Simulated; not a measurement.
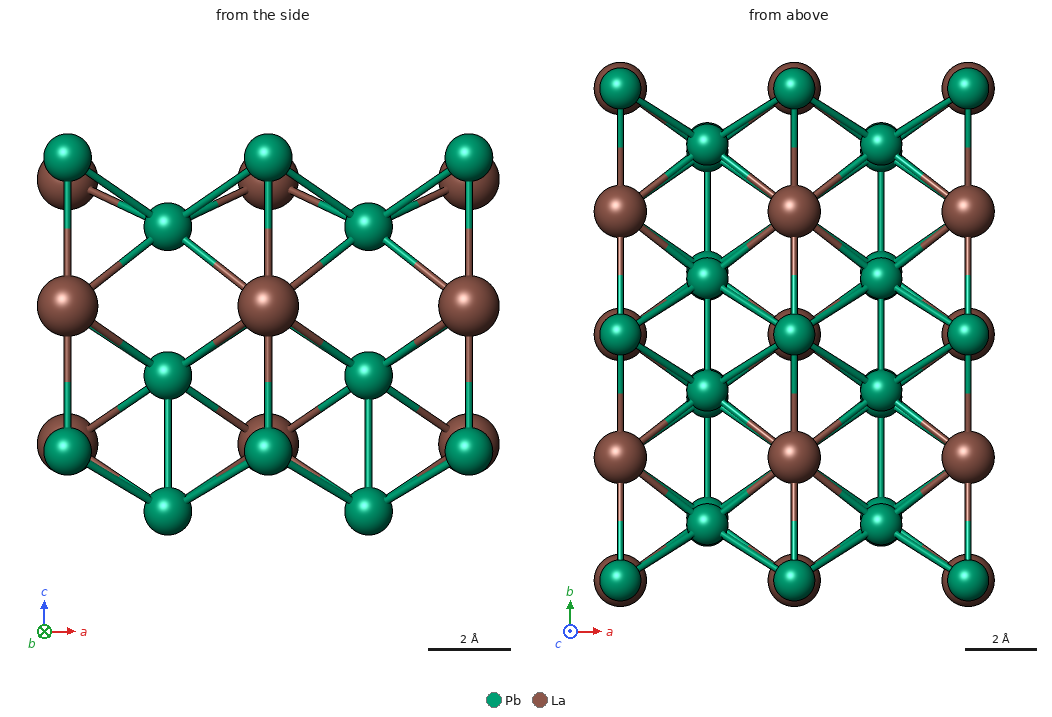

A ball-and-stick picture of a periodic slab, seen from the side and from above. The surface normal points up in side views; the vacuum is left out. 2×2 cells are drawn in the plane, with atoms at the edges repeated.

The cell holds 3 La, 9 Pb. The slab was cut from bulk LaPb3 (Pm-3m).

What height do the atoms span?

About 9 Å from the lowest to the highest atom.

Index the surface.

(1 1 0).

Results below were computed with DFT r2SCAN, scalar-relativistic, plane waves, PAW; the settings were plane waves up to 500 eV, a 7×5×1 k-point grid, Gaussian smearing of 0.1 eV, no spin polarisation.

How large is the work function at the top and at the bottom?

3.19 eV at the top and 3.85 eV at the bottom.

It goes back to a structure type filled with these elements by a generator (whether the compound takes this form wasn't checked); a slab was cut from it. The atoms were relaxed in a fixed cell with the program, DFT r2SCAN, scalar-relativistic, plane waves, PAW.

Run time: the r2SCAN relaxation behind this (12 atoms in its input) took 15 min on 4 threads of Arm Neoverse V1, with a peak memory of 4.1 GiB. The host was shared, so the time is rough. The program was a development build.
